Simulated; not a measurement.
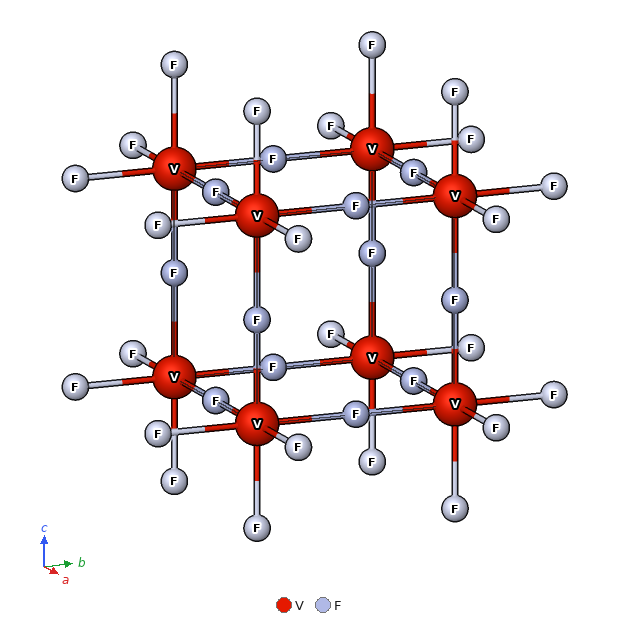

A ball-and-stick rendering, viewed slightly off an axis. Lines trace the edges of the conventional unit cell. Bonded atoms from the next cells complete the picture, in fainter colours. Cell: a = 3.88 Å, b = 3.88 Å, c = 3.88 Å, α = 90.00°, β = 90.00°, γ = 90.00°.

Note that this is a generated cell, made by putting these elements into a known structure type (the compound may or may not exist in this form), and that it hasn't been relaxed. A calculation with the program used it as input.

**What is this?**

The structure is one of VF₃. The symmetry is that of Pm-3m (No. 221), on a primitive cubic lattice. It belongs to the family called ReO₃ type. Counting shared atoms by their share gives 1 V, 3 F, or 4 atoms. Around each V lie six F in an octahedral arrangement at about 1.9 Å. The neighbours of F are two V in a linear arrangement at about 1.9 Å. The bonds build a three-dimensional framework.

Method: DFT, PAW plane waves, PBE+U; a cutoff energy of 420 eV, k-points about 0.27 Å⁻¹ apart, Gaussian smearing of 0.028 eV, U_eff = 2.64 eV on V d, collinear spins.

**Which atoms carry magnetic moments in this run, and how do they order?**

The state reached is ferromagnetic. Sizes: V 1.5 μB; net moment 4.0 μB in the run's cell of 8 atoms.

**Is the electronic structure metallic or gapped?**

A semiconductor at this level, with a gap of 1.08 eV on the k-mesh.

**What net charge does each kind of atom have (Bader)?**

V +2.15 e; F -0.72 e.

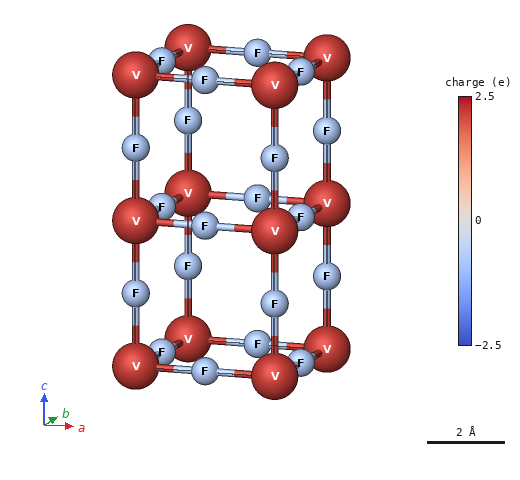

The atoms coloured by those charges. The run's cell of 8 atoms is drawn, so axes and origin can differ from the first picture.

**Has the structure come to rest?**

No. The largest force is 0.03 eV/Å. The pressure is 3.1 GPa, so the cell would expand.

Cost: the run behind this (8 atoms in its input) took 3.2 min (wall time) on one thread (processor not recorded). The program was a development build.
